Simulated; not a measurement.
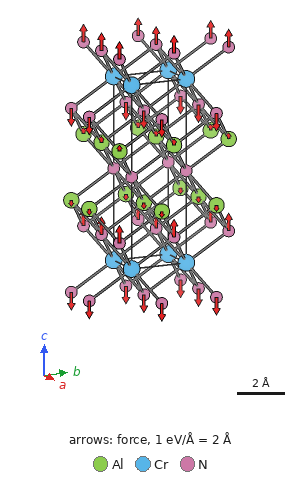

Starting geometry of solid Al$_{2}$CrN$_{3}$ (a generated structure, set up in P-3m1) (coarse preliminary run) with the computed forces as red arrows. The picture is a ball-and-stick view of the cell of the calculation, seen slightly off an axis.

Computed with DFT PBE, scalar-relativistic, plane waves, PAW. Settings: plane-wave cutoff 420 eV; k-point mesh 6 × 6 × 2; occupations gaussian; smearing width 0.1 eV; collinear spin; cell and atoms relaxed; force threshold 0.04 eV/Å; at most 70 steps.

What follows when this structure is relaxed?

Answer. It isn't relaxed: the largest force vector, on N atoms, is 0.41 eV/Å. The final displacements follow the starting forces only in part (cosine between the two patterns 0.85). The energy falls by 3.803 eV per cell of the calculation in 6 accepted moves (8 points after the start). The largest force component goes from 0.41 to 0.0059 eV/Å. Pressure: −41.46 GPa at the start and 0.02 GPa at the end. At 2 points the geometry stayed and the basis and grid were re-selected for the new cell (energy shift of 16.2 meV per cell of the calculation at most each time). The largest moves relative to the cell, 0.052 Å, are those of N atoms. Largest moves by element: N 0.052 Å, Al 0.011 Å. Cr stays in place. Cell: a = b 3.264 → 2.908 Å (−10.9 %), c 7.995 → 7.127 Å (−10.9 %). Volume −29.3 %. Some distances before and after: Al–N 2.308 → 2.033 Å, Cr–N 2.308 → 2.087 Å. Bond angles that change, for instance: Al–N–Cr 180.0° → 177.9°. The space group stays P-3m1 (No. 164).

Limits of the set-up: the k-point mesh is coarse for a cell with partly filled bands.

Cost: the PBE cell relaxation behind this (6 atoms in its input) needed 34 s on one thread of Intel Xeon Platinum 8259CL (Skylake/Cascade Lake), with a peak memory of 0.42 GiB. Command: `dft run input.yaml --threads 1 --pin off --max-ram 2560MiB --backend cpu --events-out ev --progress --plain --runs-dir out`. The host was shared with other jobs. The program was a development build.
